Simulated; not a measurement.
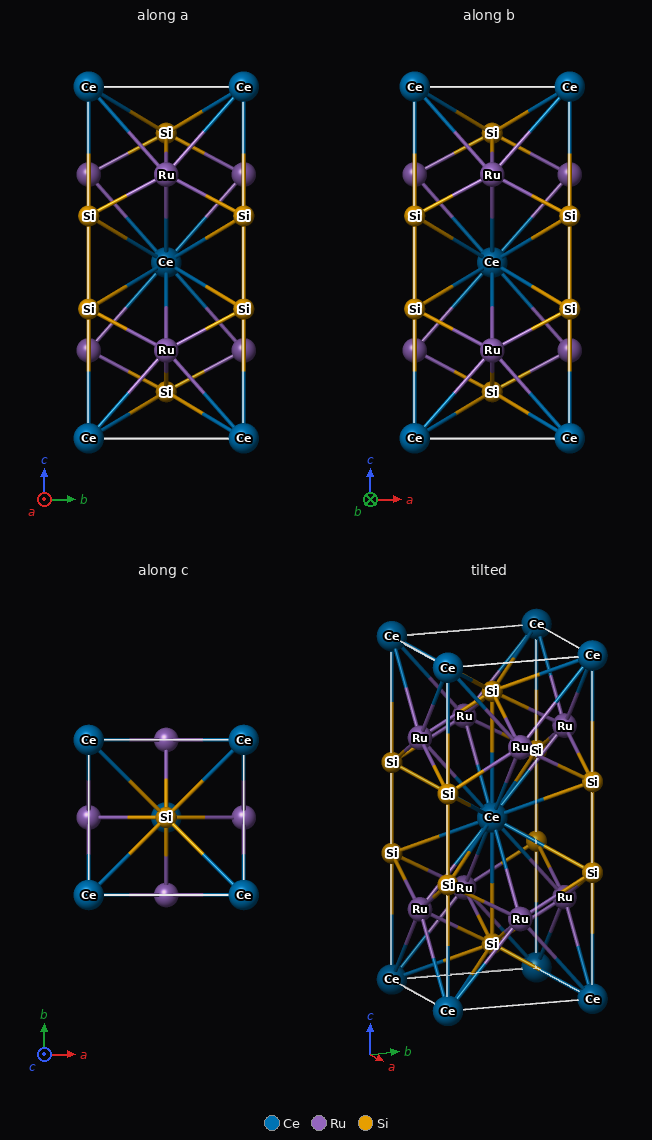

The crystal in a ball-and-stick representation, seen along the a axis, along the b axis, along the c axis and slightly off an axis. The parallelepiped is the conventional unit cell.

Lattice parameters: a = 4.200 Å, b = 4.200 Å, c = 9.526 Å, α = 90.00°, β = 90.00°, γ = 90.00°.

Question: Put the structure into a table of Wyckoff sites, with free fractional coordinates to two decimals.

Answer: Space group I4/mmm (No. 139).
```
atom  site     x     y     z
  Ce    2a  0.00  0.00  0.00
  Ru    4d  0.00  0.50  0.25
  Si    4e  0.00  0.00  0.37
```

Source of the structure: a structure type known for this compound. The cell was then strained or its atoms displaced on purpose. An electronic-structure calculation with the program was run on it.

Timing: the PBE single point behind this (5 atoms in its input) took 27 s of wall time on 4 threads of Arm Neoverse V1, with a peak memory of 0.81 GiB. The host was shared, so the time is rough. The program was a development build.
